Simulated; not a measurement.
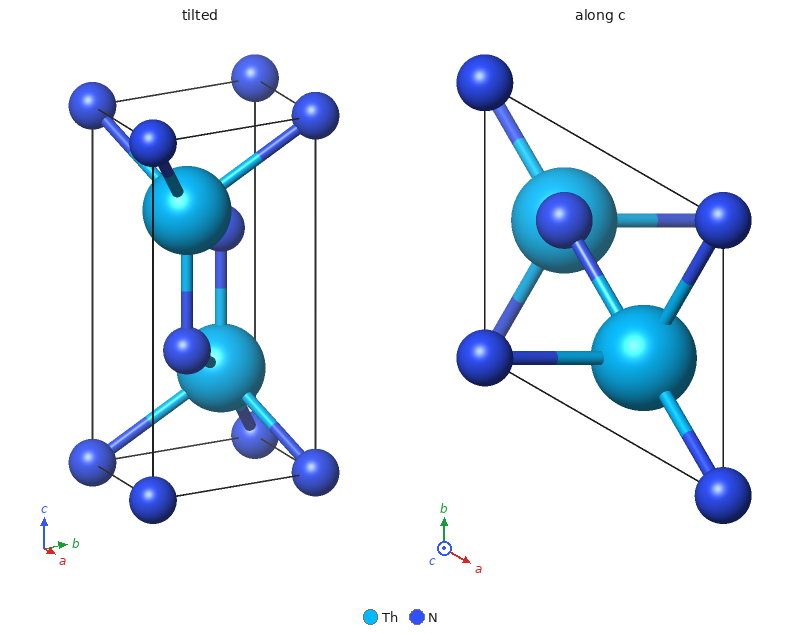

An orthographic ball-and-stick view of the structure, slightly off an axis and along the c axis. The conventional unit cell is outlined; an atom on or near a face, edge or corner is repeated at each equivalent position.

Th$_{2}$N$_{3}$, space group P-3m1 (No. 164), a = 3.915 Å, b = 3.915 Å, c = 6.144 Å, α = 90.00°, β = 90.00°, γ = 120.00°. The cell started as a structure type known for this compound. Earlier steps of the study may have refined or changed the cell and positions. A calculation with the program used it as input.

This one geometry was computed with an electronic-structure code (DFT, plane waves, PAW) at four levels of theory: r2SCAN, PBEsol, PBE with spin-orbit coupling and LDA.

Which level gives the highest pressure at this volume, and what does that say about its equilibrium volume?

Answer. Highest: r2SCAN (-0.6 GPa), which points to the largest equilibrium volume. Lowest, with the smallest volume: LDA (-8.1 GPa). Levels within 0.5 GPa of each other can't be told apart.

How does the band gap change with the level of theory?

Answer. All levels give a metal.

Collect the results in a table.

Answer.
| level | cutoff (eV) | k-mesh of the run's cell | gap (eV) | pressure (GPa) |
| --- | --- | --- | --- | --- |
| r2SCAN | 500 | 8×8×6 | metal | -0.6 |
| PBEsol | 420 | 8×8×6 | metal | -5.2 |
| PBE with spin-orbit coupling | 420 | 8×8×6 | metal | -1.3 |
| LDA | 420 | 8×8×6 | metal | -8.1 |

Gaps are taken on the k-mesh, the band path or extra points of each run.

Wall times with 5 atoms in the input: PBEsol single point, 2.2 s; LDA single point, 2.2 s; r2SCAN single point, 5.3 s; PBE single point with spin-orbit coupling, 20 s. They ran on 4 threads of Arm Neoverse V2. Launch command: `dft run input.yaml --threads 4 --pin off --max-ram 8192MiB --backend cpu --events-out ev --progress --plain --runs-dir out`. This isn't a like-for-like benchmark. The hosts were shared with other jobs. The program was a development build.
